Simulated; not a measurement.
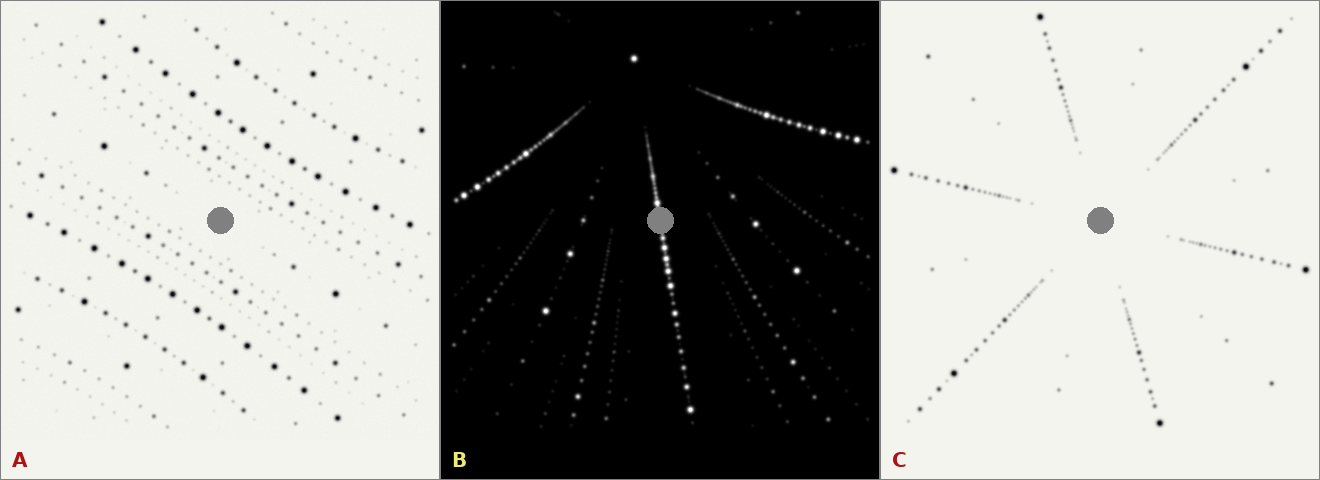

Simulated back-reflection Laue patterns (white X-rays, 0.45 to 2.2 Å, flat plate covering ±45° about the beam, kinematic intensities, seen from the source). Crystal: Mo, space group P-6m2 (No. 187), a = 2.74 Å, c = 14.36 Å (hexagonal axes). Structure: coordinates from a relaxation with the program, DFT PBEsol, scalar-relativistic, plane waves, PAW; the starting structure was generated, so it need not be a known form of this composition.

| atom | site | symmetry | x | y | z |
| --- | --- | --- | --- | --- | --- |
| Mo | 2g | 3m. | 0.0000 | 0.0000 | 0.6663 |
| Mo | 2h | 3m. | 0.3333 | 0.6667 | 0.8325 |
| Mo | 1a | -6m2 | 0.0000 | 0.0000 | 0.0000 |
| Mo | 1f | -6m2 | 0.6667 | 0.3333 | 0.5000 |

The directions [001], [100], [211] point towards the source, in some order. Which is which?

Answer. A: [100], symmetry 2mm (a twofold axis with two mirror lines). B: [211], symmetry m (one mirror line). C: [001], symmetry 6mm (a sixfold axis with mirror lines). The Laue class is 6/mmm.

The PBEsol cell relaxation behind this (6 atoms in its input) took 82 s on one thread of AMD EPYC 9R45 (Zen 5), with a peak memory of 0.69 GiB. The command was `dft run input.yaml --threads 1 --pin off --max-ram 2560MiB --backend cpu --events-out ev --progress --plain --runs-dir out`. The host was shared, and the program was a development build.
